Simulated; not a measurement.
# Dielectric response of ZnSe (110) films

Wanted: ε of zincblende ZnSe (110) by finite fields on slabs, and the band edges against the vacuum where run.

Main program and level: unnamed code; plane-wave DFT, PBE, built-in PAW, in the first sound run; inputs show where later runs differ.

### 1. The starting structure

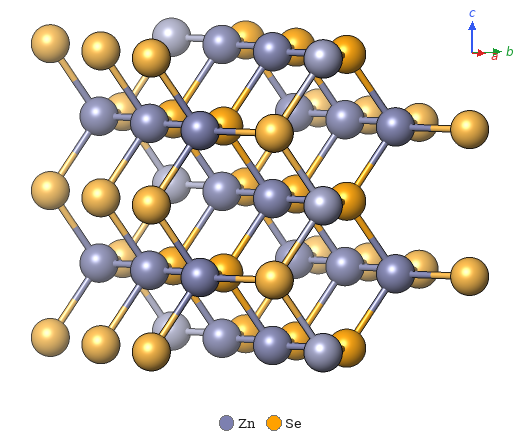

Start, viewed from the side, with the c axis up; zinc blue, selenium orange. 2×1×1 cells are drawn. Some periodic images of atoms are drawn too.

The cell holds 10 atoms: 5 Zn and 5 Se. Cell: a = 4.009 Å, b = 5.670 Å, c = 26.019 Å, α = 90.0°, β = 90.0°, γ = 90.0°. It derives from ZnSe (zincblende ZnSe). Vacuum lies along c.

### 2. Relaxing the film, 10 atoms, units 5

The structure is relaxed first, because levels and dipoles at a surface follow the positions of the outer atoms.

File input.yaml:

```yaml
crystal:
  lattice:
    - [4.00929545, 0.0, 0.0]
    - [0.0, 5.67, 0.0]
    - [0.0, 0.0, 26.0185908987]
  atoms:
    - { symbol: Zn, position: [0.5, 0.5, 0.345906511] }
    - { symbol: Se, position: [0.0, 0.75, 0.345906511] }
    - { symbol: Zn, position: [0.0, 0.0, 0.4229532555] }
    - { symbol: Se, position: [0.5, 0.25, 0.4229532555] }
    - { symbol: Zn, position: [0.5, 0.5, 0.5] }
    - { symbol: Se, position: [0.0, 0.75, 0.5] }
    - { symbol: Zn, position: [0.0, 0.0, 0.5770467445] }
    - { symbol: Se, position: [0.5, 0.25, 0.5770467445] }
    - { symbol: Zn, position: [0.5, 0.5, 0.654093489] }
    - { symbol: Se, position: [0.0, 0.75, 0.654093489] }
kpoints:
  mp_grid: { grid: [8, 6, 1] }
hamiltonian:
  xc: pbe
scf:
  occupations: { method: fixed }
  convergence: { dr2_threshold: 1.0e-09 }
efield:
  axis: 3
  dipole_correction: true
  ramp_position: 0.97
  ramp_width: 0.06
relax:
  f_tol: 0.003
  max_steps: 100
output:
  write_potential: true
  write_density: true
  volumetric_format: npy
```

Started as:

```bash
$ dft run input.yaml --threads 16 --pin off --max-ram 32768MiB --backend cpu --events-out ev --progress --plain --runs-dir out
```

Numbers of over 12 decimals in the logs are rounded to 6 here.

The program printed:

```text
Engine: dft, aarch64-unknown-linux-gnu
Pseudopotentials: kind: paw
Pseudopotential: Zn, paw, valence charge 12, recommended cutoff 420 eV (normal), Zn.paw
Pseudopotential: Se, paw, valence charge 16, recommended cutoff 420 eV (normal), Se.paw
Functional definition: PBE
  parameter kappa = 0.804
  parameter beta = 0.066725
  exchange = pbe_x(kappa = kappa, mu = beta*pi^2/3)
  correlation = pbe_c(beta = beta)
Crystal: 10 atoms, lattice volume = 591.473 Å³
Basis set: ecut = 420 eV, 11629 PW (Γ), exchange–correlation on 54×80×360 points (8 copies of the dense FFT grid, shifted against one another)
Bands: 84, of which v1, the nominal top of the filled ones, is band 70 counted from 1 (69 counted from 0)
Symmetry: 2 space group operations
k-points: 20 of 48 (time reversal used)
Non-local potential: Zn, projectors of the file, l = 0: 2, l = 1: 2, l = 2: 3, l = 3: 1
Non-local potential: Se, projectors of the file, l = 0: 2, l = 1: 2, l = 2: 3, l = 3: 1
PAW form: soft (Blöchl's): semilocal exchange-correlation on the pseudo side does not see the compensation charge
PAW one-centre angular grid: Zn, 590 points (default); XC on 64 Gauss nodes
PAW one-centre angular grid: Se, 590 points (default); XC on 64 Gauss nodes
Initial density: superposition of atomic densities (neutral atoms: chi_scale 0, normalization atom), corrected by the library's trained network
Initial wavefunctions: pseudopotential atomic-orbital guess
Functional: x = pbe(κ = 0.804, μ = 0.219515), c = pbe(β = 0.066725)
SCF iter   1: F=—  HF=-43945.800745 eV  |F-HF|=—  |Δ(HF+E_count)|=         —  Δρ=8.77e-4  dr2=3.04e-2  ethr=1.77e-3  p=-0.000 e·Å  D=-1.24e-14 V/Å  ΔV_dip=0.00 eV  dr2_dipole=7.99e-8  V_vac-E_F(+/−)=5.01/5.01 eV  ⟨swp⟩=5.3  Hψ=5791  notcnv=0  defer=238
efield: sawtooth ramp at fractional position 0.9700 (set: `efield.ramp_position`, or a place that a band, a saddle search or an elastic batch's reference lends), width 0.0600; the density the first Hamiltonian is built on has a dipole p = -0.000 e·Å; the dipole correction subtracts the counter field D = -1.24e-14 V/Å, which shifts the + side's vacuum level by +0.00 eV against the − side's; the planar-averaged density in the ramp window peaks in size at 5.7e-6 e/Å³
preconditioner: auto → Resta (q_TF=auto, 2.146 Å⁻¹)  ε∞=2.9  [insulator: Δε(μ)=0.994 eV  Ē_g=10.463 eV  n_scr=100 (ndim 8)  ℏωp=14.5 eV  f_vac=0.588  ε∞_Penn≈2.9  vacuum switching on, ρ_ref=7.9e-3 e/Å³]
SCF iter   2: F=—  HF=-43945.796442 eV  |F-HF|=—  |Δ(HF+E_count)|=   4.30e-3  Δρ=4.30e-4  dr2=1.52e-3  ethr=2.17e-5  p=-0.000 e·Å  D=-3.87e-5 V/Å  ΔV_dip=0.00 eV  dr2_dipole=1.58e-7  V_vac-E_F(+/−)=5.16/5.16 eV  ⟨swp⟩=3.0  Hψ=2314  notcnv=0  defer=240
density mixer auto → msr1: gapped (density of states about μ 0.12 of a free-electron gas's, 100 screened modes)
SCF iter   3: F=—  HF=-43945.796721 eV  |F-HF|=—  |Δ(HF+E_count)|=   2.79e-4  Δρ=2.18e-4  dr2=3.79e-4  ethr=1.09e-6  p=0.000 e·Å  D=1.46e-5 V/Å  ΔV_dip=-0.00 eV  dr2_dipole=1.83e-8  V_vac-E_F(+/−)=5.16/5.16 eV  ⟨swp⟩=2.0  Hψ=2412  notcnv=0  defer=240
SCF iter   4: F=—  HF=-43945.797017 eV  |F-HF|=—  |Δ(HF+E_count)|=   2.96e-4  Δρ=1.69e-4  dr2=1.57e-4  ethr=2.71e-7  p=-0.000 e·Å  D=-3.73e-5 V/Å  ΔV_dip=0.00 eV  dr2_dipole=1.38e-7  V_vac-E_F(+/−)=5.17/5.17 eV  ⟨swp⟩=2.0  Hψ=2377  notcnv=0  defer=240
SCF iter   5: F=—  HF=-43945.797036 eV  |F-HF|=—  |Δ(HF+E_count)|=   1.84e-5  Δρ=3.59e-5  dr2=1.26e-5  ethr=1.12e-7  p=-0.000 e·Å  D=-3.55e-6 V/Å  ΔV_dip=0.00 eV  dr2_dipole=1.04e-9  V_vac-E_F(+/−)=5.18/5.18 eV  ⟨swp⟩=2.0  Hψ=2349  notcnv=0  defer=232
SCF iter   6: F=—  HF=-43945.797047 eV  |F-HF|=—  |Δ(HF+E_count)|=   1.17e-5  Δρ=1.16e-5  dr2=1.18e-6  ethr=9.02e-9  p=0.000 e·Å  D=9.42e-7 V/Å  ΔV_dip=-0.00 eV  dr2_dipole=8.13e-11  V_vac-E_F(+/−)=5.19/5.19 eV  ⟨swp⟩=2.0  Hψ=2400  notcnv=0  defer=210
SCF iter   7: F=—  HF=-43945.797068 eV  |F-HF|=—  |Δ(HF+E_count)|=   2.10e-5  Δρ=3.93e-6  dr2=1.14e-7  ethr=8.46e-10  p=-0.000 e·Å  D=-2.02e-6 V/Å  ΔV_dip=0.00 eV  dr2_dipole=3.77e-10  V_vac-E_F(+/−)=5.19/5.19 eV  ⟨swp⟩=2.0  Hψ=2540  notcnv=0  defer=190
SCF iter   8: F=—  HF=-43945.797068 eV  |F-HF|=—  |Δ(HF+E_count)|=   1.88e-7  Δρ=2.63e-6  dr2=2.96e-8  ethr=8.15e-11  p=0.000 e·Å  D=1.89e-6 V/Å  ΔV_dip=-0.00 eV  dr2_dipole=3.28e-10  V_vac-E_F(+/−)=5.19/5.19 eV  ⟨swp⟩=2.0  Hψ=2543  notcnv=0  defer=190
SCF iter   9: F=—  HF=-43945.797068 eV  |F-HF|=—  |Δ(HF+E_count)|=   1.30e-8  Δρ=9.66e-7  dr2=4.85e-9  ethr=2.11e-11  p=-0.000 e·Å  D=-3.94e-7 V/Å  ΔV_dip=0.00 eV  dr2_dipole=1.31e-11  V_vac-E_F(+/−)=5.19/5.19 eV  ⟨swp⟩=2.0  Hψ=2335  notcnv=0  defer=190
SCF iter  10: F=-43945.797068 eV  HF=-43945.797068 eV  |F-HF|=1.74e-9  |Δ(HF+E_count)|=   7.60e-9  Δρ=2.50e-7  dr2=4.57e-10  ethr=1.00e-12  p=-0.000 e·Å  D=-2.91e-7 V/Å  ΔV_dip=0.00 eV  dr2_dipole=7.98e-12  V_vac-E_F(+/−)=5.19/5.19 eV  ⟨swp⟩=7.8  Hψ=9527  notcnv=0
SCF 1 converged in 10 iterations: F = -43945.797068 eV  dr2 = 4.57e-10
  greatest PAW one-centre occupation: 1.000 electrons in one spin orbital (limit 2), on the Se atom at site 3 (counted from 0), in its partial waves of l = 2
relax step   1: F+E_penalty+E_count = -43945.79706843 eV  Δ(F+E_penalty+E_count) = +0.000e0 eV  max|allowed force component| = 1.028e0 eV/Å  Δτ_max = 0.0000 Å  (10 SCF iters, accepted)
Initial density: handed on by an earlier stage of this run
Initial wavefunctions: those handed on with the density
iter 1 solved again at ethr=1.02e-4 eV; its pass at ethr=3.10e-3 eV (dr2=1.43e-1 eV) is discarded
SCF iter   1: F=—  HF=-43946.504275 eV  |F-HF|=—  |Δ(HF+E_count)|=         —  Δρ=4.16e-3  dr2=1.42e-1  ethr=1.02e-4  p=-0.000 e·Å  D=-2.91e-7 V/Å  ΔV_dip=0.00 eV  dr2_dipole=1.75e-11  V_vac-E_F(+/−)=5.21/5.21 eV  ⟨swp⟩=1.4  Hψ=6368  notcnv=0  defer=238
efield: sawtooth ramp at fractional position 0.9700 (set: `efield.ramp_position`, or a place that a band, a saddle search or an elastic batch's reference lends), width 0.0600; the density the first Hamiltonian is built on has a dipole p = -0.000 e·Å; the dipole correction subtracts the counter field D = -2.91e-7 V/Å, which shifts the + side's vacuum level by +0.00 eV against the − side's; the planar-averaged density in the ramp window peaks in size at 9.3e-6 e/Å³
preconditioner: auto → Resta (q_TF=auto, 2.146 Å⁻¹)  ε∞=2.9  [insulator: Δε(μ)=1.406 eV  Ē_g=10.457 eV  n_scr=100 (ndim 8)  ℏωp=14.5 eV  f_vac=0.591  ε∞_Penn≈2.9  vacuum switching on, ρ_ref=7.9e-3 e/Å³]
[...]
SCF 3 converged in 11 iterations: F = -43946.737213 eV  dr2 = 5.93e-10
  greatest PAW one-centre occupation: 1.000 electrons in one spin orbital (limit 2), on the Se atom at site 7 (counted from 0), in its partial waves of l = 2
relax step   3: F+E_penalty+E_count = -43946.73721262 eV  Δ(F+E_penalty+E_count) = -2.628e-1 eV  max|allowed force component| = 2.074e-1 eV/Å  Δτ_max = 0.1969 Å  (11 SCF iters, accepted)
[...]
relax step   4: F+E_penalty+E_count = -43946.77195121 eV  Δ(F+E_penalty+E_count) = -3.474e-2 eV  max|allowed force component| = 4.072e-2 eV/Å  Δτ_max = 0.1079 Å  (10 SCF iters, accepted)
[...]
relax step   5: F+E_penalty+E_count = -43946.77255363 eV  Δ(F+E_penalty+E_count) = -6.024e-4 eV  max|allowed force component| = 8.203e-3 eV/Å  Δτ_max = 0.0091 Å  (8 SCF iters, accepted)
[...]
relax step   6: F+E_penalty+E_count = -43946.77258388 eV  Δ(F+E_penalty+E_count) = -3.025e-5 eV  max|allowed force component| = 6.772e-3 eV/Å  Δτ_max = 0.0043 Å  (7 SCF iters, accepted)
SCF iter   1: F=—  HF=-43946.772577 eV  |F-HF|=—  |Δ(HF+E_count)|=         —  Δρ=3.67e-5  dr2=1.14e-5  ethr=6.15e-8  p=-0.000 e·Å  D=-2.75e-9 V/Å  ΔV_dip=0.00 eV  dr2_dipole=5.14e-17  V_vac-E_F(+/−)=5.61/5.61 eV  ⟨swp⟩=3.0  Hψ=3127  notcnv=0  defer=240
efield: sawtooth ramp at fractional position 0.9700 (set: `efield.ramp_position`, or a place that a band, a saddle search or an elastic batch's reference lends), width 0.0600; the density the first Hamiltonian is built on has a dipole p = -0.000 e·Å; the dipole correction subtracts the counter field D = -2.75e-9 V/Å, which shifts the + side's vacuum level by +0.00 eV against the − side's; the planar-averaged density in the ramp window peaks in size at 1.4e-5 e/Å³
SCF iter   2: F=—  HF=-43946.772596 eV  |F-HF|=—  |Δ(HF+E_count)|=   1.89e-5  Δρ=1.90e-5  dr2=1.75e-6  ethr=8.17e-9  p=-0.000 e·Å  D=-3.83e-9 V/Å  ΔV_dip=0.00 eV  dr2_dipole=6.19e-15  V_vac-E_F(+/−)=5.61/5.61 eV  ⟨swp⟩=2.0  Hψ=2133  notcnv=0  defer=136  κ⁻¹=1.0e0(r=1)
density mixer auto → broyden: gapped, where msr1 would fit the directions that read negative (density of states about μ 0.02 of a free-electron gas's, 100 screened modes)
SCF iter   3: F=—  HF=-43946.772596 eV  |F-HF|=—  |Δ(HF+E_count)|=   2.56e-7  Δρ=7.59e-6  dr2=2.49e-7  ethr=1.25e-9  p=0.000 e·Å  D=1.15e-8 V/Å  ΔV_dip=-0.00 eV  dr2_dipole=2.43e-14  V_vac-E_F(+/−)=5.61/5.61 eV  ⟨swp⟩=2.0  Hψ=1864  notcnv=0  defer=136  κ⁻¹=1.1e-1(r=2)
SCF iter   4: F=—  HF=-43946.772596 eV  |F-HF|=—  |Δ(HF+E_count)|=   1.44e-8  Δρ=2.24e-6  dr2=2.00e-8  ethr=1.78e-10  p=-0.000 e·Å  D=-1.48e-8 V/Å  ΔV_dip=0.00 eV  dr2_dipole=1.61e-14  V_vac-E_F(+/−)=5.61/5.61 eV  ⟨swp⟩=2.0  Hψ=2413  notcnv=0  defer=136  κ⁻¹=6.1e-3(r=3)
SCF iter   5: F=—  HF=-43946.772596 eV  |F-HF|=—  |Δ(HF+E_count)|=   1.32e-8  Δρ=8.61e-7  dr2=2.85e-9  ethr=1.43e-11  p=0.000 e·Å  D=7.91e-9 V/Å  ΔV_dip=-0.00 eV  dr2_dipole=4.35e-15  V_vac-E_F(+/−)=5.61/5.61 eV  ⟨swp⟩=2.0  Hψ=2435  notcnv=0  defer=136  κ⁻¹=1.5e-3(r=4)
SCF iter   6: F=-43946.772596 eV  HF=-43946.772596 eV  |F-HF|=1.10e-9  |Δ(HF+E_count)|=   1.09e-9  Δρ=3.80e-7  dr2=5.69e-10  ethr=1.00e-12  p=0.000 e·Å  D=1.54e-9 V/Å  ΔV_dip=-0.00 eV  dr2_dipole=6.24e-17  V_vac-E_F(+/−)=5.61/5.61 eV  ⟨swp⟩=8.0  Hψ=9541  notcnv=0
SCF 7 converged in 6 iterations: F = -43946.772596 eV  dr2 = 5.69e-10
relax step   7: F+E_penalty+E_count = -43946.77259614 eV  Δ(F+E_penalty+E_count) = -1.225e-5 eV  max|allowed force component| = 7.080e-4 eV/Å  Δτ_max = 0.0015 Å  (6 SCF iters, accepted)
NSCF: frozen V_eff on 20 k-points
the band table was solved once a step of the walk had ended and its energy, with any forces and stress, was formed, with the checks that follow a solve (8923 applications of the Hamiltonian). They found nothing against the state; the energy, forces and stress were not computed again (output.eigenvalues in the input reference)
WARN: The output density's exchange-correlation potential varies sharply where the density is thin. Do not read a vacuum level from v_tot or v_xc, or from such a field of the output density. On a cell that repeats whose density bears no net charge and no dipole along the vacuum's axis use v_es (v_loc + v_h of the components); under efield.dipole_correction with no amplitude use v_es + v_field, which holds any externa [...]
SCF converged after 6 iterations
Stability not checked: this state was not tested for a lower state beside it, because the mixer in use, unlike msr1, does not test its closes by its own steps (another_mixer; see scf.mixing.algorithm and scf.lower_state_search)
Free energy (F): -43946.772596 eV
Harris-Foulkes:  -43946.772596 eV  (|F-HF|=1.10e-9)
Internal energy: -43946.772596 eV  (E = F + TS)
E sigma→0 (E₀):  -43946.772596 eV
Fermi energy:    -0.855273 eV
Dipole field:    D = -0.000000 V/Å  (p = -0.000000 e·Å, saw-weighted, corrected)
Work function:   Φ+ = 5.6116 eV   Φ− = 5.6116 eV
Levels:          The Fermi level and band energies are counted from a zero that moves with the ramp; work functions are not
--- Per-component energies (eV) ---
  E_band       = -2958.033225
  E_kinetic    = 1245.353760
  E_local      = -152066.266988  (includes V_loc(G=0)·N_el)
  E_nonlocal   = 92.248800
  E_hartree    = 74704.633606
  E_xc         = -1204.488003
  E_vxc        = -747.100040  (∫ρ·V_xc dr)
  E_paw        = -18697.050484  (= ΣΔE_a)
  E_vpaw       = -891.532522  (= ΣTr[D̂ρ^β])
  E_aug_tail   = -0.004674  (compensation charges beyond the density's cutoff)
  E_efield     = 0.000000  (sawtooth field / dipole correction)
  E_vefield    = 0.000000  (∫n·V_field dr)
  E_ewald      = 51978.801388
  E_smearing   = -0.000000  (= −TS)
  E_closure    = 0.000000  (closes the sum)
  Σ components = -43946.772596   (vs F -43946.772596, Δ=0.00e0)
--- Forces (eV/Å), atoms counted from 1 ---
  atom   1  Zn     0.00000000     0.00021124    -0.00022145
  atom   2  Se     0.00000000    -0.00009055     0.00025548
  atom   3  Zn    -0.00000000    -0.00015296    -0.00070804
  atom   4  Se    -0.00000000     0.00028245     0.00016584
  atom   5  Zn     0.00000000     0.00008341     0.00000001
  atom   6  Se    -0.00000000    -0.00058625    -0.00000001
  atom   7  Zn    -0.00000000    -0.00015293     0.00070802
  atom   8  Se    -0.00000000     0.00028246    -0.00016583
  atom   9  Zn     0.00000000     0.00021122     0.00022142
  atom  10  Se     0.00000000    -0.00009057    -0.00025544
  max |Σ_I F_I| component: 2.47e-6 eV/Å
--- Band table (eV; the first three rows and the last of 20) ---
  k-point 0: bands = [... 66 lower, -1.3577, -1.2145, -1.0870, -0.8553, 0.8695, 1.8976, 2.2768, 2.5473, ... 10 higher]
  k-point 1: bands = [... 66 lower, -1.3909, -1.2860, -1.1730, -1.0163, 1.3006, 1.8530, 2.2285, 2.5882, ... 10 higher]
  k-point 2: bands = [... 66 lower, -1.5077, -1.4178, -1.4051, -1.3409, 1.8833, 1.9753, 2.1271, 2.4664, ... 10 higher]
  k-point 19: bands = [... 66 lower, -2.2634, -2.0441, -1.6721, -1.5700, 1.7531, 2.3530, 2.7309, 3.5908, ... 10 higher]
--- Relaxed structure (7 steps of the walk, 7 accepted, 0 SCFs on fresh bases) ---
  F+E_penalty+E_count = -43946.77259614 eV   max|allowed force component| = 7.080e-4 eV/Å
  atoms:
    - { symbol: Zn, position: [0.500000, 0.552509, 0.361276] }
    - { symbol: Se, position: [-5.971377467347997e-18, 0.755556, 0.336408] }
    - { symbol: Zn, position: [-7.483273088294597e-18, -0.025094, 0.418035] }
    - { symbol: Se, position: [0.500000, 0.231316, 0.422194] }
    - { symbol: Zn, position: [0.500000, 0.482268, 0.500000] }
    - { symbol: Se, position: [-1.7022522830982054e-18, 0.739158, 0.500000] }
    - { symbol: Zn, position: [-3.966634295389298e-19, -0.025094, 0.581965] }
    - { symbol: Se, position: [0.500000, 0.231316, 0.577806] }
    - { symbol: Zn, position: [0.500000, 0.552509, 0.638724] }
    - { symbol: Se, position: [7.716038647752896e-18, 0.755556, 0.663592] }
```

It took 41 s on 16 threads of Arm Neoverse V2, shared host; peak memory 3.9 GiB.

Relaxation path:

```
step  energy less that of the first step (eV)  largest force component (eV/Å)
   1                                   0.0000                          1.0278
   2                                  -0.6774                          0.6055
   3                                  -0.9401                          0.2074
   4                                  -0.9749                          0.0407
   5                                  -0.9755                          0.0082
   6                                  -0.9755                          0.0068
   7                                  -0.9755                          0.0007
```

The run keeps the 2 symmetry operations that it works with, so distortions that break them were not tested.

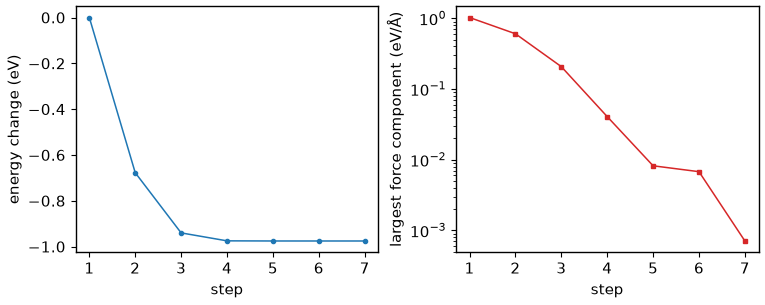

Energy and largest force along the relaxation.

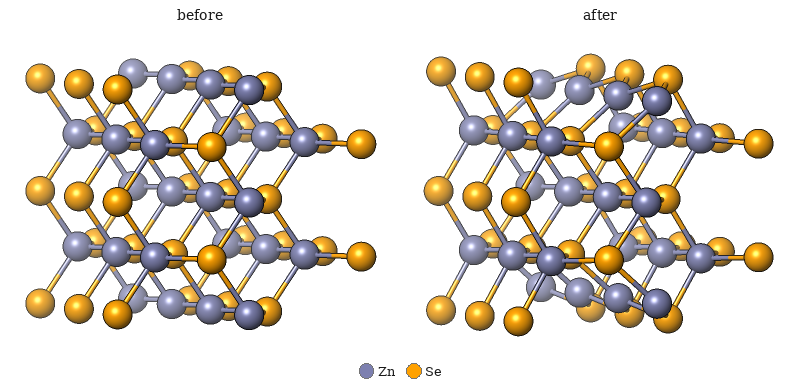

Before and after, at one scale.

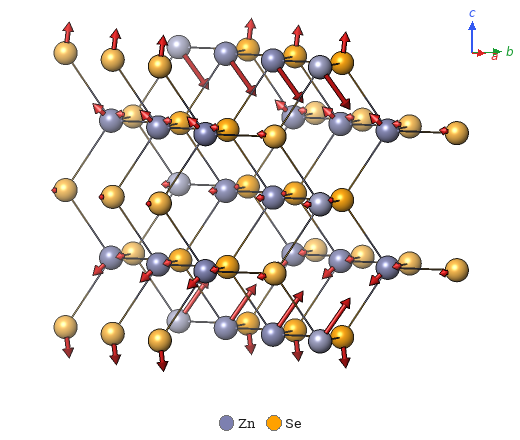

Displacements in the relaxation, exaggerated; the longest in the cell stands for 0.50 Å. 2×1×1 cells are drawn. Some periodic images of atoms are drawn too.

The atoms that moved most (Å):

```
atom     dx      dy      dz  length
 Zn1  0.000   0.298   0.400   0.499
 Zn9  0.000   0.298  -0.400   0.499
 Se2  0.000   0.032  -0.247   0.249
Se10  0.000   0.032   0.247   0.249
 Zn3  0.000  -0.142  -0.128   0.191
 Zn7  0.000  -0.142   0.128   0.191
 Se4  0.000  -0.106  -0.020   0.108
 Se8  0.000  -0.106   0.020   0.108
```

Numbers from this step:

```yaml
gap_on_the_k_mesh: 1.725 eV
dipole_along_the_normal: -1.52e-8 e·Å
ionisation_energy_upper_face: 5.612 eV
electron_affinity_upper_face: 3.887 eV
```

Running mean over 2.005 Å of the planar mean; the ramp of the sawtooth is left out. Table of electron's electrostatic potential energy less the highest filled level by z:

```
z (Å)  electron's electrostatic potential energy less the highest filled level (eV)
    4                                                                          5.61
    6                                                                          5.59
    8                                                                          2.46
   10                                                                         -2.40
   12                                                                         -1.29
   14                                                                         -1.29
   16                                                                         -2.41
   18                                                                          2.39
   20                                                                          5.58
   22                                                                          5.61
```

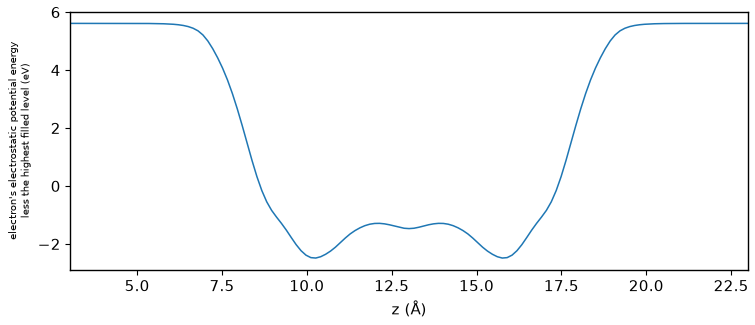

Electron's electrostatic potential energy less the highest filled level against z.

The relaxation took 7 steps and lowered the energy by 0.98 eV; the largest force on the free atoms ends at 7.1e-4 eV/Å.

The gap is 1.72 eV, with the valence edge 5.61 eV and the conduction edge 3.89 eV under the upper vacuum level.

(Continued in part 2 of 7.)

[Logs are printed without paths, hosts, clocks, repeated set-up lines and the standing remarks that a program may print on its own settings, such as how far it seeks lower states.]

[Hosts, paths, dates, database ids (printed as entryN), source tags and the programs' standing remarks are cut or masked in the printed files.]

[Maps of the electrostatic potential energy from the program leave out the sawtooth potential of an applied field or a dipole correction, so their vacuum need not be flat; planar profiles and work functions include it.]
